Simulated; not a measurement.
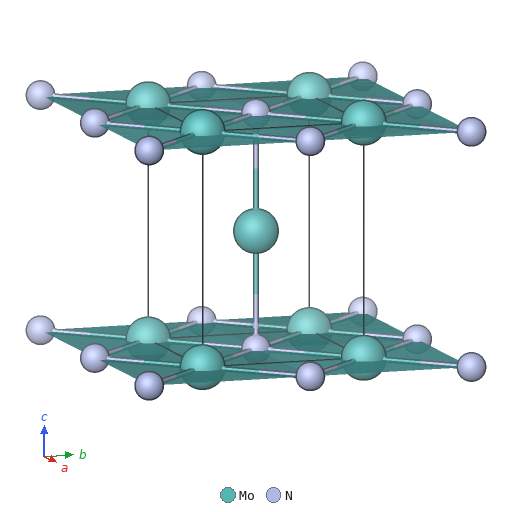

System: Mo₂N, space group P4/mmm (No. 123) (cell built by us, not taken from a database). The picture shows the conventional cell.

Starting cell:
```yaml
crystal:
  lattice:
    - [2.97354, 0.00000, 0.00000]
    - [0.00000, 2.97354, 0.00000]
    - [0.00000, 0.00000, 4.17428]
  atoms:
    - { symbol: Mo, position: [0.00000, 0.00000, 0.00000] }
    - { symbol: Mo, position: [0.50000, 0.50000, 0.50000] }
    - { symbol: N, position: [0.50000, 0.50000, 0.00000] }
```

How it was computed, with an electronic-structure code: third-order Birch-Murnaghan fit to density functional energies at scaled volumes of the given relaxed cell, shape and atoms relaxed at each volume (as far as symmetry leaves them free); energies count from the fitted minimum; plane waves with PAW datasets, Γ-centred k mesh. Level: PBE, no spin polarisation.

wave cutoff 420 eV; k mesh 16×16×12; occupations Gaussian; smearing width 0.1 eV.

What does the calculation give for the energy above the minimum and pressure against volume? The volume takes the values 10.827, 11.196, 11.565, 11.934, 12.303, 12.672, 13.041, 13.533 Å³/atom.

A third-order Birch–Murnaghan fit gives V0 = 12.30 Å³/atom, B0 = 304 GPa and B′ = 4.4. The energy above the minimum is 211.6 meV/atom at volume 10.827 Å³/atom and 98.0 meV/atom at 13.533 Å³/atom; the lowest computed point is at volume 12.303 Å³/atom (0.0 meV/atom), and no other minimum shows. The pressure falls from 51.57 GPa at volume 10.827 Å³/atom to −23.32 GPa at 13.533 Å³/atom, and changes sign near 12.30 Å³/atom. The solid is metallic at every point.

```csv
volume (Å³/atom),energy above the minimum (meV/atom),pressure (GPa)
10.827,211.6,51.57
11.196,112.1,35.36
11.565,46.9,21.61
11.934,11.0,9.93
12.303,0.0,0.03
12.672,10.0,-8.38
13.041,37.8,-15.50
13.533,98.0,-23.32
```

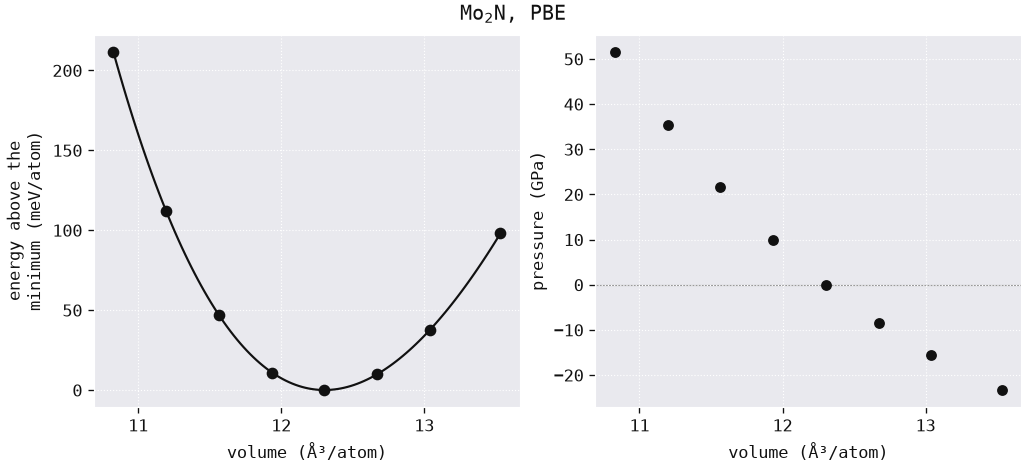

Caveats: no spin polarisation, a magnetic state may lie lower.

Wall times with 3 atoms in the input, where recorded: PBE cell relaxation, 26 s; PBE fixed-volume relaxation (7 runs), 33 to 47 s each. They ran on one thread of Arm Neoverse V2. Launch command: `dft run input.yaml --threads 1 --pin off --max-ram 3072MiB --backend cpu --events-out ev --progress --plain --runs-dir out`. This isn't a like-for-like benchmark. The hosts were shared, and the program was a development build.
